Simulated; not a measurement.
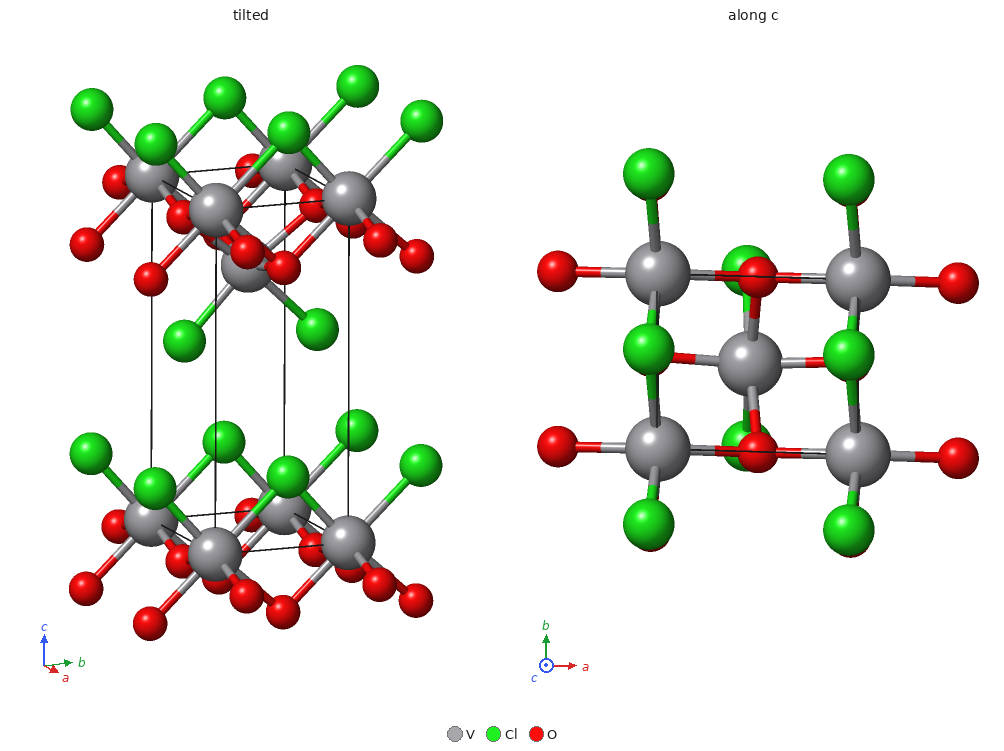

We look at a ball-and-stick model of the crystal slightly off an axis and along the c axis. The unit cell is drawn as a box. Some neighbours outside the box are added.

VClO, a = 3.77 Å, b = 3.30 Å, c = 8.01 Å, α = 90.82°, β = 89.64°, γ = 91.69°.

Electronic-structure method: DFT, PAW plane waves, PBE+U. Parameters: a kinetic-energy cutoff of 420 eV, k-point mesh 5×6×3, Fermi-Dirac smearing of 0.1 eV, U_eff = 1.19 eV on V d, collinear spins. The state is ferromagnetic, in a cell of 6 atoms.

How large a gap does the method give, if there is one?

No gap: in this calculation bands cross the Fermi level.

Give the pressure and its sign.

The computed pressure is 4.5 GPa (compressed: it would expand). The stress isn't hydrostatic: its largest component is 5.6 GPa in size.

The model is a known structure type with the cell strained and the atoms shaken on purpose; its atoms and cell weren't optimised. It was run through an electronic-structure code as a DFT input.

At this level of theory the cell isn't at rest (compressed, at 5 GPa and force components up to 1.5 eV/Å), so its distances can differ from those at equilibrium, the more so the softer the solid, and its magnetic state may change on relaxation.

The run behind this (6 atoms in its input) took 44 s of wall time on one thread (processor not recorded). The program was a development build.
